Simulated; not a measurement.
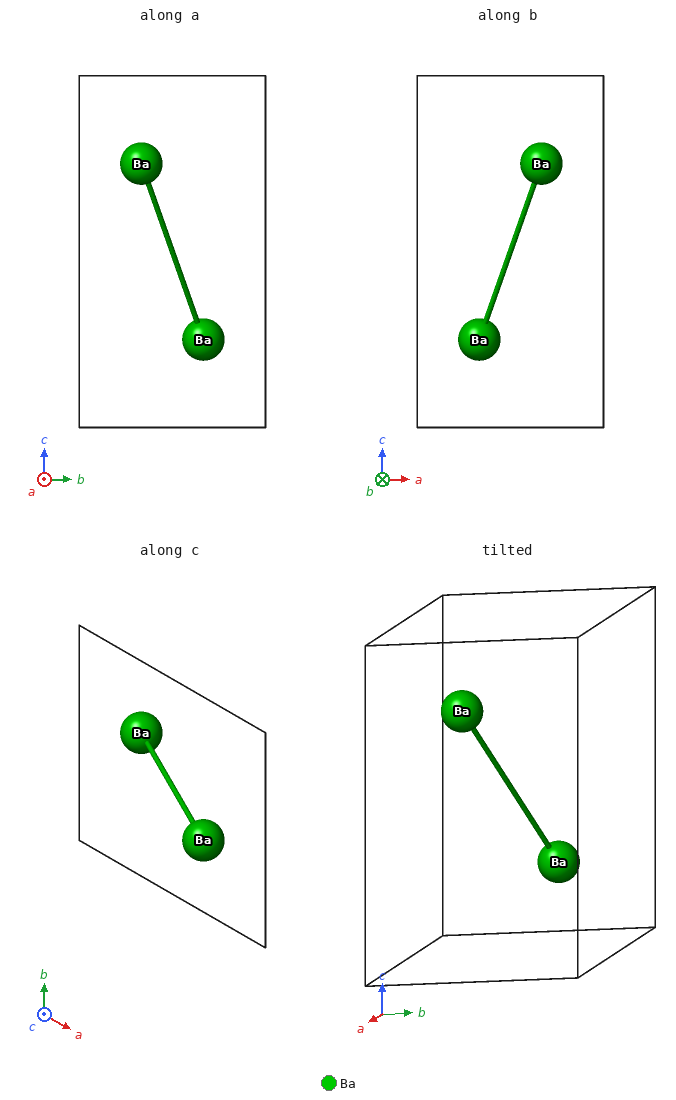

Drawn in the ball-and-stick manner and seen along the a axis, along the b axis, along the c axis and slightly off an axis. The frame is the conventional unit cell; atoms at its boundary are shown with their periodic copies.

Lattice parameters: a = 4.340 Å, b = 4.340 Å, c = 7.101 Å, α = 90.00°, β = 90.00°, γ = 120.00°. Put a along x and b in the xy plane.

Question: From the views, write a POSCAR file.

Answer:
```
Ba
1.0
     4.340    0.000    0.000
    -2.170    3.759    0.000
     0.000    0.000    7.101
Ba
2
Direct
  0.3333 0.6667 0.2500
  0.6667 0.3333 0.7500
```

Its origin is a structure type filled with this element by a generator (whether the element takes this form wasn't checked). This is the structure after a relaxation with DFT, PBEsol, plane waves (420 eV) with PAW, scalar-relativistic.

Run time: the PBEsol relaxation behind this (2 atoms in its input) took 3.5 s (wall time) on 2 threads of Intel Xeon 6975P-C (Granite Rapids). The host was shared, and the program was a development build.
